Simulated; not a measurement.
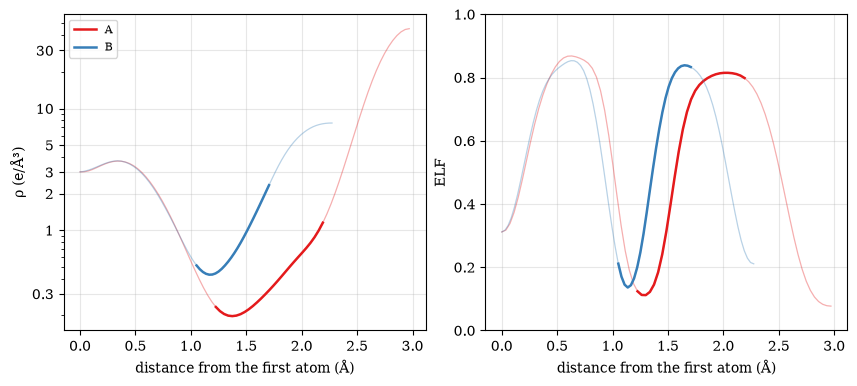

*Y$_{2}$SeO$_{2}$. Valence electron density and ELF along straight lines between neighbouring atoms. Thin, pale parts lie inside the atomic spheres.*

Space group P-3m1; built by placing these elements on a known structure type.

Method: DFT, PAW plane waves, r2SCAN.

In a PAW calculation such maps are meaningful between the atoms, not at the nuclei.

```xyz
5
Lattice="1.9161 3.3187 0.0000 -3.8321 0.0000 0.0000 0.0000 0.0000 6.8039" Properties=species:S:1:pos:R:3 pbc="T T T"
Se    0.0000    0.0000    0.0000
O     0.0000    2.2125    4.2551
O    -1.9161    1.1062    2.5488
Y     0.0000    2.2125    1.9817
Y    -1.9161    1.1062    4.8222
```

Which curve belongs to which contact (Y–O and Y–Se)? The first atom named is at distance zero.

Curve A: Y–Se (2.97 Å): ρ is about 0.21 e/Å³ halfway; the ELF is about 0.30 at the midpoint and 0.10 at its lowest between the atoms (a closed-shell, largely ionic contact). Curve B: Y–O (2.27 Å): ρ is about 0.44 e/Å³ halfway; the ELF peaks at about 0.85 in the valence shell of O, 0.6 Å from its nucleus, and drops to about 0.15 between the two atoms: a closed-shell, largely ionic contact.

Timing: the run behind this (5 atoms in its input) took 58 s (wall time) on 2 threads of Arm Neoverse V2. The command was `dft run input.yaml --threads 2 --pin off --max-ram 3584MiB --backend cpu --events-out ev --progress --plain --runs-dir out`. The host was shared, and the program was a development build.
